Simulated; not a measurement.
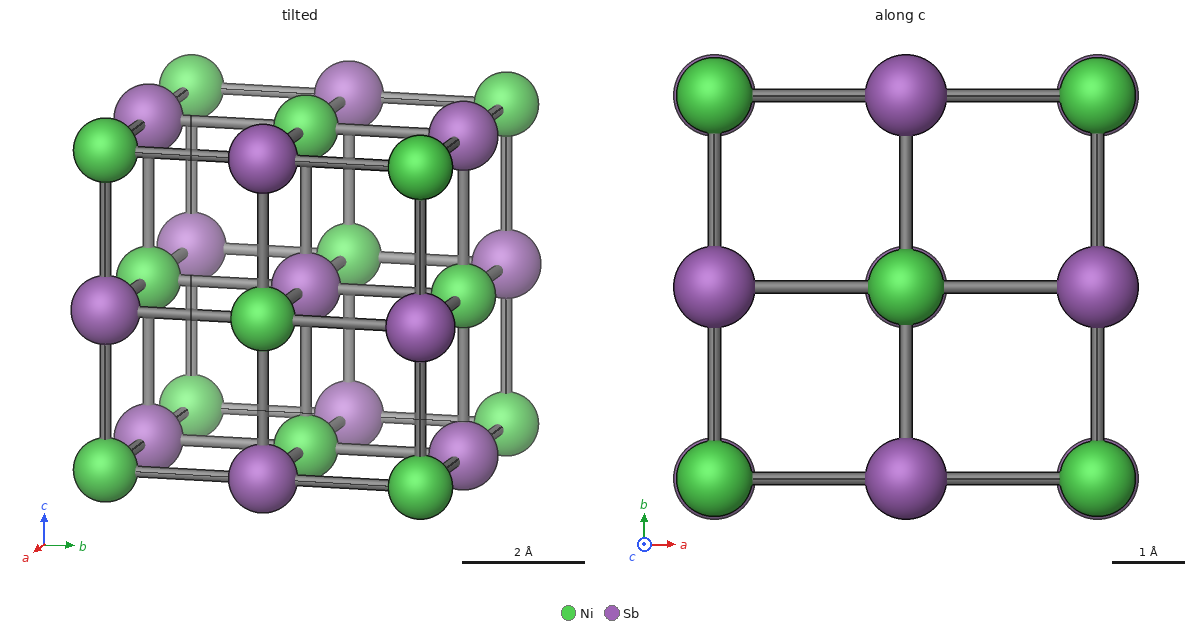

This ball-and-stick model is shown slightly off an axis and along the c axis. The conventional unit cell is outlined; an atom on or near a face, edge or corner is repeated at each equivalent position. Cell: a = 5.38 Å, b = 5.38 Å, c = 5.38 Å, α = 90.00°, β = 90.00°, γ = 90.00°.

Shown is a generated cell, made by putting these elements into a known structure type (the compound may or may not exist in this form), as it stood before any relaxation. The program was used for an electronic-structure calculation on it.

**Summary of the structure:**

Its composition is NiSb. The atoms follow space group Fm-3m (No. 225); the Bravais lattice is face-centred cubic. This arrangement goes by the name rock salt (NaCl type). One cell contains 4 Ni, 4 Sb, 8 atoms in all. Ni bonds to six Sb in an octahedral arrangement at about 2.7 Å. The coordination shell of Sb holds six Ni in an octahedral arrangement at about 2.7 Å. The bonds build a three-dimensional framework.

All computed values are from DFT, PAW plane waves, PBE+U. Settings: plane-wave cutoff 420 eV, k-points about 0.32 Å⁻¹ apart, Fermi-Dirac smearing of 0.055 eV, U_eff = 6.67 eV on Ni d, collinear spins.

**Which atoms carry magnetic moments in this run, and how do they order?**

The state reached is ferromagnetic. Sizes: Ni 0.9 μB; net moment 1.4 μB in the run's cell of 4 atoms.

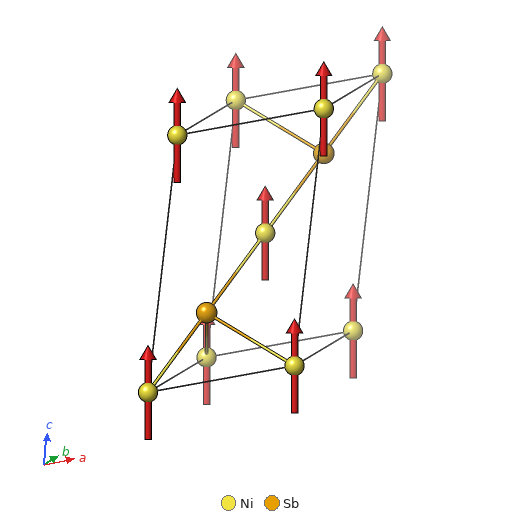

Site moments above 0.25 μB as arrows, small induced ones on non-metal atoms left out (red along the largest or up, blue against, purple across). The run's cell of 4 atoms is drawn in a reduced setting, so axes and origin can differ from the first picture.

**Is it conducting or gapped at this level?**

A metal: bands cross the Fermi level.

**How are the electrons shared out in a Bader analysis?**

Ni -0.09 e; Sb +0.09 e.

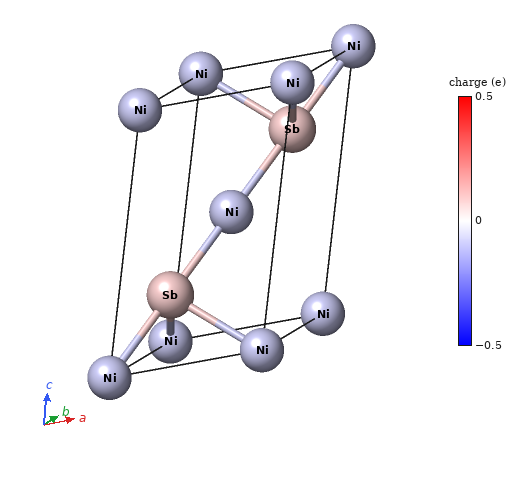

The atoms coloured by those charges. The run's cell of 4 atoms is drawn in a reduced setting, so axes and origin can differ from the first picture.

**Do the forces and the stress vanish for this geometry?**

No. All forces vanish to within 0.01 eV/Å. The pressure is 3.5 GPa, so the cell would expand. The stress isn't hydrostatic: its largest component is 5.7 GPa in size.

Time and hardware: the run behind this (4 atoms in its input) took 2.3 min of wall time on one thread (processor not recorded). The program was a development build.
